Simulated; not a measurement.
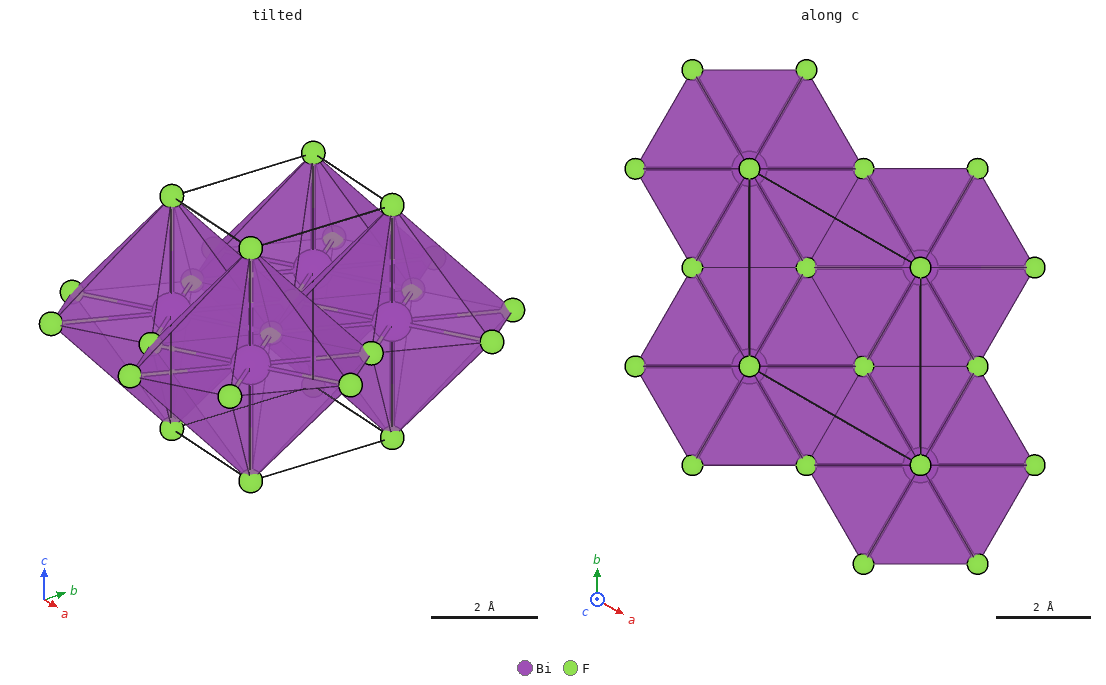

Polyhedral representation of a periodic structure, projected slightly off an axis and along the c axis. The edges of the conventional unit cell are marked. A few atoms beyond the faces are included.

BiF$_{3}$, space group P6/mmm (No. 191), a = 4.243 Å, b = 4.243 Å, c = 4.563 Å, α = 90.00°, β = 90.00°, γ = 120.00°. The cell started as a random cell made by a generator, so it need not be a real form of the compound. Earlier steps of the study may have refined or changed the cell and positions. It went into a calculation with the program.

This one geometry was computed with an electronic-structure code (DFT, plane waves, PAW) at four levels of theory: HSE06, PBE, PBE with spin-orbit coupling and r2SCAN.

Q: Which level gives the highest pressure at this volume, and what does that say about its equilibrium volume?

A: Highest: PBE (0.0 GPa) and PBE with spin-orbit coupling (0.2 GPa), which points to the largest equilibrium volume. Lowest, with the smallest volume: HSE06 (-2.7 GPa) and r2SCAN (-3.0 GPa). Levels within 0.5 GPa of each other can't be told apart.

Q: How does the band gap change with the level of theory?

A: PBE with spin-orbit coupling: a gap of 3.05 eV, direct; PBE: a gap of 4.22 eV, indirect; r2SCAN: a gap of 4.74 eV, indirect; HSE06: a gap of 5.51 eV, indirect.

Q: Collect the results in a table.

A:
| level | cutoff (eV) | k-mesh of the run's cell | gap (eV) | pressure (GPa) |
| --- | --- | --- | --- | --- |
| HSE06 | 420 | 6×6×4 | 5.51 | -2.7 |
| PBE | 420 | 6×6×6 | 4.22 | 0.0 |
| PBE with spin-orbit coupling | 420 | 6×6×6 | 3.05 | 0.2 |
| r2SCAN | 500 | 6×6×6 | 4.74 | -3.0 |

Gaps are taken on the k-mesh, the band path or extra points of each run.

Wall-clock times with 4 atoms in the input: PBE single point, 30 s; r2SCAN single point, 45 s; PBE single point with spin-orbit coupling, 63 s; HSE06 single point, 9.5 min. They ran on one thread of Arm Neoverse V1. Launch command: `dft run input.yaml --threads 1 --pin off --max-ram 2048MiB --backend cpu --events-out ev --progress --plain --runs-dir out`. Each time covers all that its run computed. The hosts were shared with other jobs. The program was a development build.
